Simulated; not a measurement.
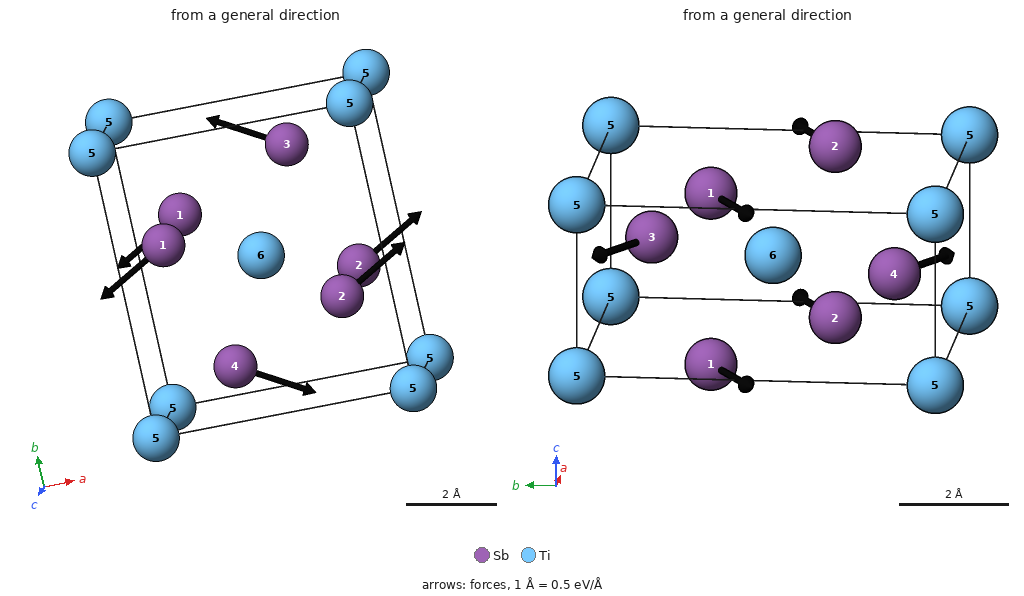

Drawn in the spheres-only manner and seen from two general directions. The edges of the simulation cell are marked. The arrows are the computed forces on the atoms.

System: TiSb2. Computational set-up: DFT, PAW plane waves, PBE, spin-orbit, a 420 eV plane-wave basis, the zone sampled with 3×3×6 points, Fermi-Dirac smearing of 0.1 eV, spinor wavefunctions.

### Could this be the end point of a relaxation?

No. The atoms still feel forces of up to about 0.73 eV/Å, far above a usual threshold of 0.01 to 0.03 eV/Å.

### Name the atom under the greatest force.

All Sb atoms, about 0.73 eV/Å.

The geometry is that of a generated cell, made by putting these elements into a known structure type (the compound may or may not exist in this form), without relaxation. It was run through an electronic-structure code as a DFT input.

Timing: the run behind this (6 atoms in its input) needed 9.2 min of wall time on 2 threads (processor not recorded). The program was a development build.
